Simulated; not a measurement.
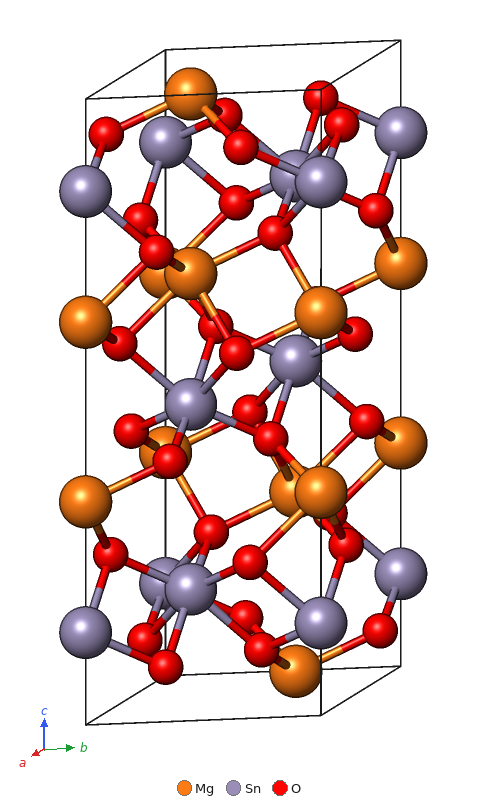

View slightly off an axis, drawn as a ball-and-stick model. The conventional unit cell is drawn as a box.

MgSnO₃, space group R-3 (No. 148), a = 5.265 Å, b = 5.265 Å, c = 14.105 Å, α = 90.00°, β = 90.00°, γ = 120.00°. The model was built from a structure type filled with these elements by a generator (whether the compound takes this form wasn't checked). Earlier steps of the study may have refined or changed the cell and positions. It was run through an electronic-structure code as a DFT input.

This one geometry was computed with an electronic-structure code (DFT, plane waves, PAW) at five levels of theory: PBE with spin-orbit coupling, PBE, HSE06, r2SCAN and PBE0. It was relaxed beforehand with r2SCAN.

Q: Which level gives the highest pressure at this volume, and what does that say about its equilibrium volume?

A: Highest: PBE with spin-orbit coupling (6.6 GPa) and PBE (6.7 GPa), which points to the largest equilibrium volume. Lowest, with the smallest volume: HSE06 (-1.2 GPa) and PBE0 (-1.2 GPa). Levels within 0.5 GPa of each other can't be told apart.

Q: How does the band gap change with the level of theory?

A: PBE with spin-orbit coupling: a gap of 2.91 eV, indirect; PBE: a gap of 2.91 eV, indirect; r2SCAN: a gap of 3.53 eV, indirect; HSE06: a gap of 4.51 eV, indirect; PBE0: a gap of 5.23 eV, indirect.

Q: Collect the results in a table.

A:
| level | cutoff (eV) | k-mesh of the run's cell | gap (eV) | pressure (GPa) |
| --- | --- | --- | --- | --- |
| PBE with spin-orbit coupling | 420 | 6×6×6 | 2.91 | 6.6 |
| PBE | 420 | 6×6×6 | 2.91 | 6.7 |
| HSE06 | 420 | 4×4×4 | 4.51 | -1.2 |
| r2SCAN | 500 | 6×6×6 | 3.53 | 0.0 |
| PBE0 | 420 | 4×4×4 | 5.23 | -1.2 |

Gaps are taken on the k-mesh or band path of each run.

Time and hardware: 5 timed runs behind this (inputs of 10 atoms) needed 8 to 83 s of wall time each (median 24 s), on 2 threads of AMD EPYC 7R13 (Zen 3), plus one NVIDIA H100 GPU for 3 of the runs. Among them: PBE band structure, 8 s on 2 threads; r2SCAN single point, 11 s on 2 threads; HSE06 single point, 74 s on one NVIDIA H100 GPU, with 2 threads; PBE0 single point, 83 s on one NVIDIA H100 GPU, with 2 threads. This isn't a like-for-like benchmark. The hosts were shared, so the times are rough. The program was a development build.
